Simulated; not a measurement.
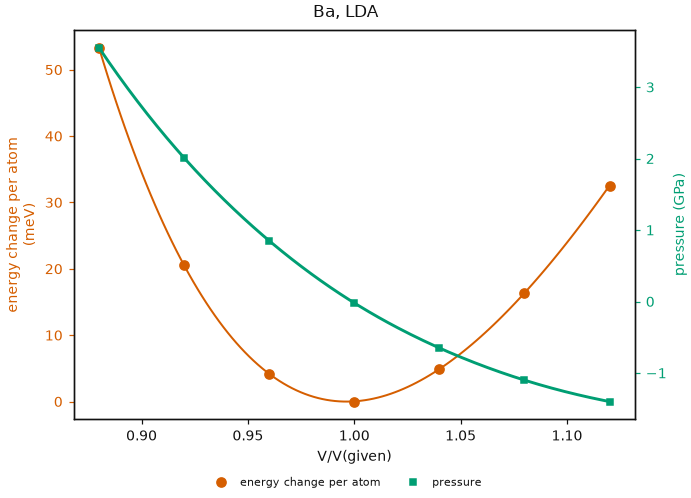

The picture above shows the energy change per atom and pressure against V/V(given) for Ba, space group Fd-3m (No. 227).

Cell as given: a = 5.152 Å, b = 5.152 Å, c = 5.152 Å, α = 60.00°, β = 60.00°, γ = 60.00°; 2 atoms.

How it was computed, with an electronic-structure code: plane-wave DFT, scalar-relativistic PAW made under PBE with cores redone for the functional, no dispersion; the given relaxed cell is scaled uniformly, energy at zero smearing counts from the unscaled cell, pressure at the given Fermi-Dirac smearing is positive in compression. Level: LDA, no spin polarisation.

- wave cutoff: 420 eV
- smearing width: 0.1 eV
- k mesh: 9×9×9

V(given) is 48.35 Å³/atom.

### What equilibrium volume and bulk modulus follow from the curve?

A third-order Birch–Murnaghan fit gives V0 = 48.18 Å³/atom, B0 = 19 GPa.

### What does the pressure do across the range?

It falls from 3.55 GPa at V/V(given) 0.88 to −1.40 GPa at 1.12, and changes sign near 1.00.

Run times: 7 timed runs behind this (inputs of 2 atoms) took 0.79 to 1.1 s of wall time each (median 0.83 s), on 2 threads of Intel Xeon 6975P-C (Granite Rapids). The hosts were shared with other jobs. The program was a development build.
